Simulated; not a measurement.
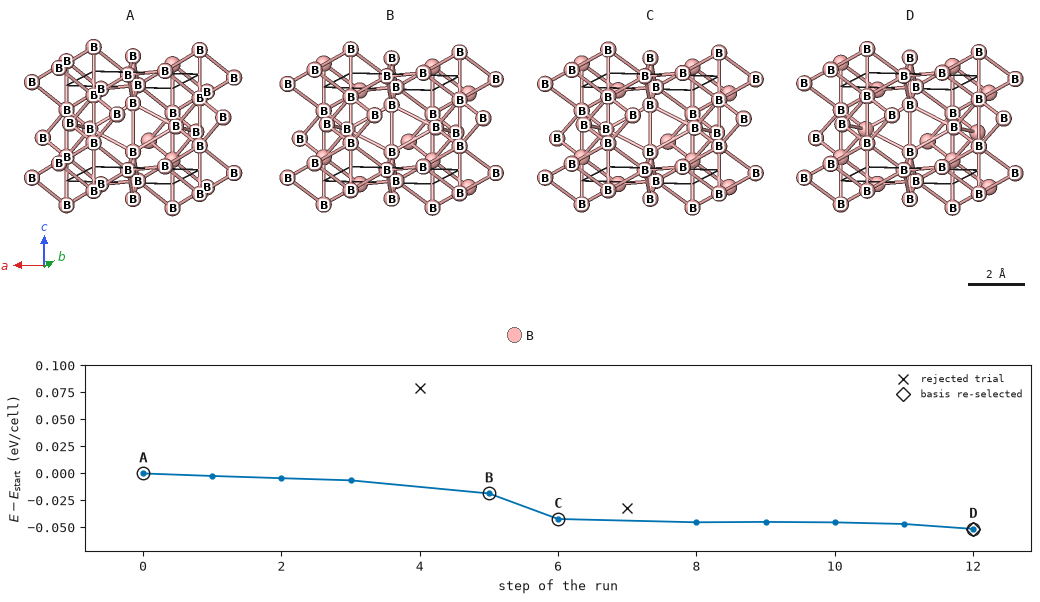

Frames of a relaxation of crystalline B (a generated structure, set up in Pnnm) (coarse preliminary run), marked on the history of the run. A ball-and-stick model of the cell of the calculation, seen from a free direction.

Computed with DFT PBE, scalar-relativistic, plane waves, PAW.

Input
```yaml
crystal:
  lattice:
    - [3.9141460933, 0.0, 0.0]
    - [0.0, 4.3176314647, 0.0]
    - [0.0, 0.0, 3.4597353968]
  atoms:
    - { symbol: B, position: [0.0, 0.0, 0.7467561186] }
    - { symbol: B, position: [0.5, 0.5, 0.7532438814] }
    - { symbol: B, position: [0.0, 0.0, 0.2532438814] }
    - { symbol: B, position: [0.5, 0.5, 0.2467561186] }
    - { symbol: B, position: [0.6350202605, 0.8439184348, 0.0] }
    - { symbol: B, position: [0.3649797395, 0.1560815652, 0.0] }
    - { symbol: B, position: [0.1350202605, 0.6560815652, 0.5] }
    - { symbol: B, position: [0.8649797395, 0.3439184348, 0.5] }
basis:
  ecutwfc: 420
kpoints:
  mp_grid: { grid: [4, 4, 6] }
hamiltonian:
  xc: pbe
scf:
  occupations: { method: gaussian, width: 0.1 }
  lower_state_search: "off"
output:
  forces: true
  stress: true
  eigenvalues: true
relax:
  adjacent_minimum: "off"
  f_tol: 0.04
  max_steps: 70
  cell: { stress_tol: 0.4 }
```

Run as
```bash
dft run input.yaml --threads 1 --pin off --max-ram 2560MiB --backend cpu --events-out ev --progress --plain --runs-dir out
```

Describe the path.

Answer. After 9 accepted moves (12 points after the start) the energy has fallen by 51.4 meV per cell of the calculation. The largest force component goes from 0.13 to 0.018 eV/Å. The pressure goes from 0.23 to 0.16 GPa. The line search rejected the trial steps at points 4, 7 of the run, counted from 0. The SCF was repeated once at an unchanged geometry on a basis and grid sized afresh for the cell, which shifted the energy by 4.6 meV per cell of the calculation at most. The largest moves relative to the cell, 0.051 Å, are those of B5, B6, B7 and B8. B6 goes along [−1 −3 0]. The volume changes by +1.1 %, with a 3.914 → 4.122 Å (+5.3 %), b 4.318 → 4.200 Å (−2.7 %), c 3.460 → 3.417 Å (−1.2 %). Near-neighbour distances that change, for instance: B5–B6 1.713 → 1.666 Å, B1–B3 1.752 → 1.712 Å, B1–B7 1.793 → 1.811 Å, B1–B5 1.806 → 1.822 Å. Among the angles between lasting bonds that change: B2–B7–B8 101.2° → 108.5°, B1–B7–B8 118.0° → 112.6°, B5–B2–B8 107.9° → 103.8°. The space group, which depends on the tolerance, stays Pnnm (No. 58). Energy changes below include the shifts from bases selected anew. From step 0 to 5: B atoms move most (0.03 Å), volume +0.6 %, energy −18.5 meV per cell of the calculation. From step 5 to 6: B atoms move most (0.03 Å), volume +0.3 %, energy −23.7 meV per cell of the calculation. From step 6 to 12: volume +0.3 %, energy −9.2 meV per cell of the calculation.

| step | E − E(0), meV/atom | largest force component, eV/Å | pressure, GPa | volume, Å³/atom | note |
| --- | --- | --- | --- | --- | --- |
| 0 | 0.00 | 0.1334 | 0.23 | 7.309 |  |
| 1 | -0.29 | 0.1038 | 0.05 | 7.310 |  |
| 2 | -0.55 | 0.0423 | 0.22 | 7.306 |  |
| 3 | -0.80 | 0.0740 | -0.15 | 7.322 |  |
| 4 | 9.90 | 0.4014 | -0.31 | 7.441 | rejected |
| 5 | -2.32 | 0.0261 | 0.58 | 7.350 |  |
| 6 | -5.27 | 0.0457 | 0.88 | 7.369 |  |
| 7 | -4.03 | 0.1257 | -1.12 | 7.426 | rejected |
| 8 | -5.66 | 0.0688 | 0.31 | 7.383 |  |
| 9 | -5.61 | 0.0754 | -0.17 | 7.404 |  |
| 10 | -5.67 | 0.0915 | -0.34 | 7.402 |  |
| 11 | -5.85 | 0.0162 | 0.08 | 7.392 |  |
| 12 | -6.42 | 0.0183 | 0.16 | 7.392 | same geometry, new basis |

Limits of the set-up: the k-point mesh may be coarse for a cell with partly filled bands.

Cost: the PBE cell relaxation behind this (8 atoms in its input) needed 27 s (wall time) on one thread of Intel Xeon Platinum 8375C (Ice Lake), with a peak memory of 0.37 GiB. The host was shared, and the program was a development build.
